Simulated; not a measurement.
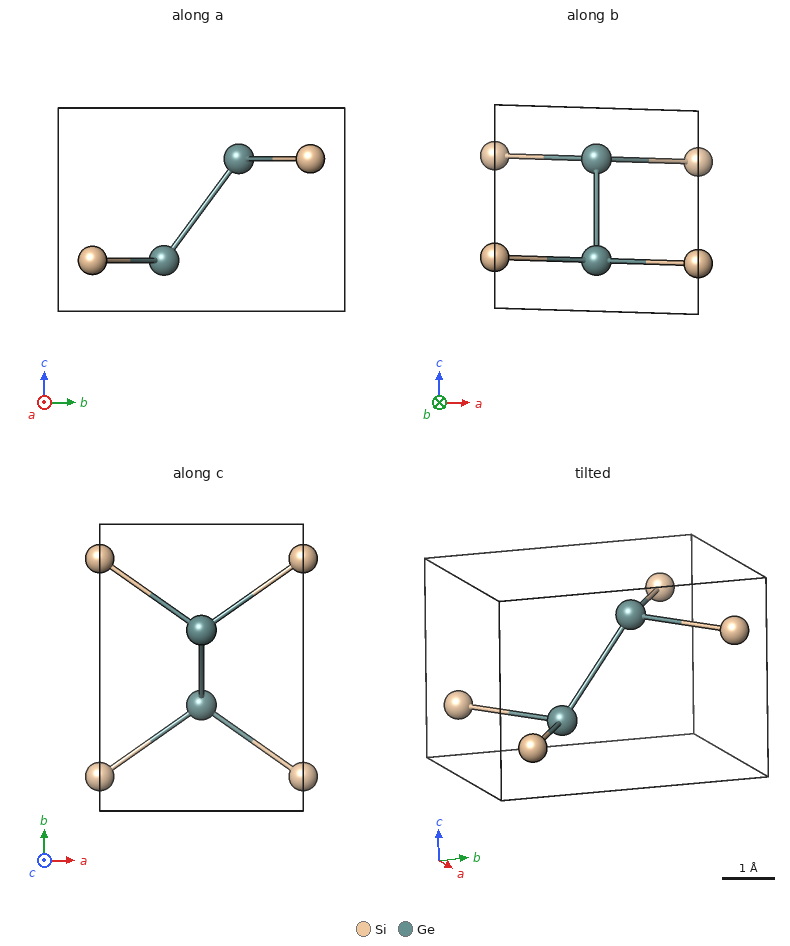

The crystal in a ball-and-stick representation, seen along the a axis, along the b axis, along the c axis and slightly off an axis. The wireframe shows the conventional unit cell.

Lattice parameters: a = 3.931 Å, b = 5.537 Å, c = 3.926 Å, α = 90.00°, β = 91.77°, γ = 90.00°.

Q: Convert the drawing into a table of Wyckoff sites, with free fractional coordinates to two decimals.

A: Space group P2/c (No. 13).
| atom | site | x | y | z |
| --- | --- | --- | --- | --- |
| Si | 2e | 0.00 | 0.88 | 0.75 |
| Ge | 2f | 0.50 | 0.37 | 0.25 |

Origin of the cell: a structure type filled with these elements by a generator (whether the compound takes this form wasn't checked). The cell was then strained or its atoms displaced on purpose. It was run through an electronic-structure code as a DFT input.

Time and hardware: the HSE06 single point behind this (4 atoms in its input) took 44 s of wall time on 4 threads (processor not recorded). The program was a development build.
